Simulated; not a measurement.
A periodic structure is given below.

```cif
data_structure
_symmetry_space_group_name_H-M 'P 1'
_symmetry_Int_Tables_number 1
_cell_length_a 6.1535
_cell_length_b 6.1535
_cell_length_c 6.1535
_cell_angle_alpha 90.000
_cell_angle_beta 90.000
_cell_angle_gamma 90.000
_cell_volume 233.00
loop_
_atom_site_label
_atom_site_type_symbol
_atom_site_fract_x
_atom_site_fract_y
_atom_site_fract_z
_atom_site_occupancy
La1 La 0.50000 0.00000 0.00000 1
As1 As 0.00000 0.00000 0.00000 1
La2 La 0.50000 0.50000 0.50000 1
As2 As 0.00000 0.50000 0.50000 1
La3 La 0.00000 0.00000 0.50000 1
As3 As 0.50000 0.00000 0.50000 1
La4 La 0.00000 0.50000 0.00000 1
As4 As 0.50000 0.50000 0.00000 1
```

What does this file describe?

Composition: LaAs. Space group: Fm-3m (No. 225). Lattice: face-centred cubic. Type of structure: rock salt (NaCl type). One cell contains 4 La, 4 As, 8 atoms in all. The La atoms are each bonded to six As in an octahedral arrangement at 3.08 Å. Each As atom has six La in an octahedral arrangement at 3.08 Å around it. The bonds build a three-dimensional framework.

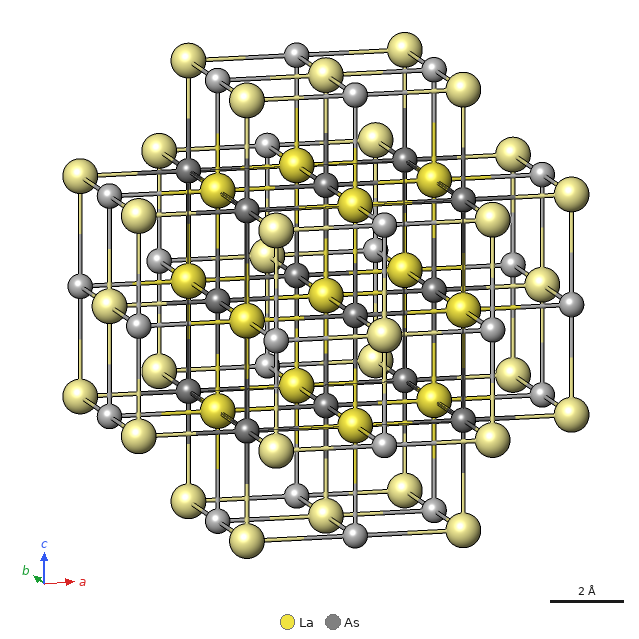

Crystal structure, ball-and-stick style, seen slightly off an axis. The edges of the conventional unit cell are marked. The bonded neighbours beyond the faces are included, in fainter colours.

It goes back to a structure type known for this compound. The cell was then strained or its atoms displaced on purpose. It was run through an electronic-structure code as a DFT input.

Cost: the PBE single point behind this (2 atoms in its input) took 1.3 s (wall time) on 2 threads of Intel Xeon Platinum 8488C (Sapphire Rapids), with a peak memory of 0.44 GiB. The command was `dft run input.yaml --threads 2 --pin off --max-ram 3072MiB --backend cpu --events-out ev --progress --plain --runs-dir out`. The host was shared, and the program was a development build.
